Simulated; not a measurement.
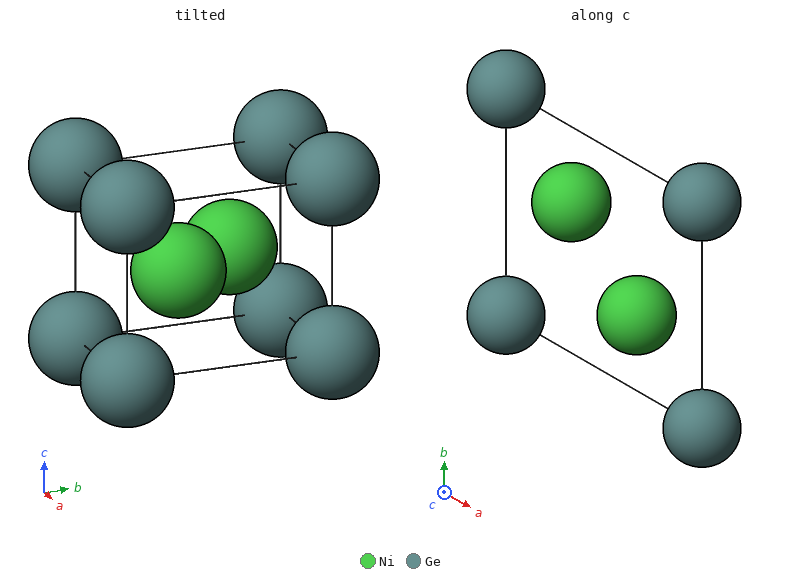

The crystal in a spheres-only representation, seen slightly off an axis and along the c axis. The wireframe shows the conventional unit cell. Cell: a = 4.05 Å, b = 4.05 Å, c = 2.62 Å, α = 90.00°, β = 90.00°, γ = 120.00°.

The cell started as a random cell made by a generator, so it need not be a real form of the compound. Earlier steps of the study may have refined or changed the cell and positions. It went into a calculation with the program.

Q: Explain the picture.

A: Its composition is Ni₂Ge. It belongs to space group P6/mmm (No. 191) and has a primitive hexagonal lattice. This arrangement goes by the name AlB₂ type. Cell content: 2 Ni, 1 Ge, that is 1 formula unit. The Ni atoms are each bonded to six Ge and five Ni (about 2.7 Å to Ge, 2.3 to 2.6 Å to Ni). Ge is surrounded by twelve Ni and two Ge (about 2.7 Å to Ni, 2.6 Å to Ge).

Run with DFT PBE, scalar-relativistic, plane waves, PAW and these settings: a plane-wave cutoff of 420 eV, k-mesh 12×12×18, Gaussian smearing of 0.1 eV, no spin polarisation (a spin-restricted run, not always the ground state).

Q: What does the calculation say: metal or gapped?

A: No gap: in this calculation bands cross the Fermi level.

Q: What does a Bader analysis give?

A: Ni -0.06 e; Ge +0.13 e.

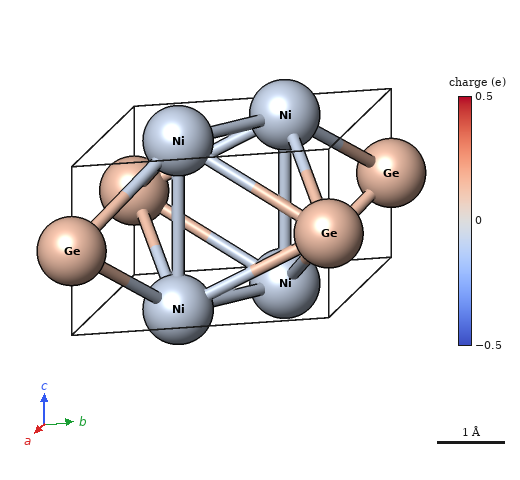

The atoms coloured by those charges. The run's cell of 3 atoms is drawn, so axes and origin can differ from the first picture.

Q: Can this geometry be taken as optimised?

A: Yes. All forces vanish to within 0.01 eV/Å. The pressure is 0.0 GPa, close to zero.

Time and hardware: the PBE single point behind this (3 atoms in its input) took 26 s on one thread of Intel Xeon 6975P-C (Granite Rapids), with a peak memory of 0.57 GiB. The command was `dft run input.yaml --threads 1 --pin off --max-ram 2560MiB --backend cpu --events-out ev --progress --plain --runs-dir out`. The host was shared with other jobs. The program was a development build.
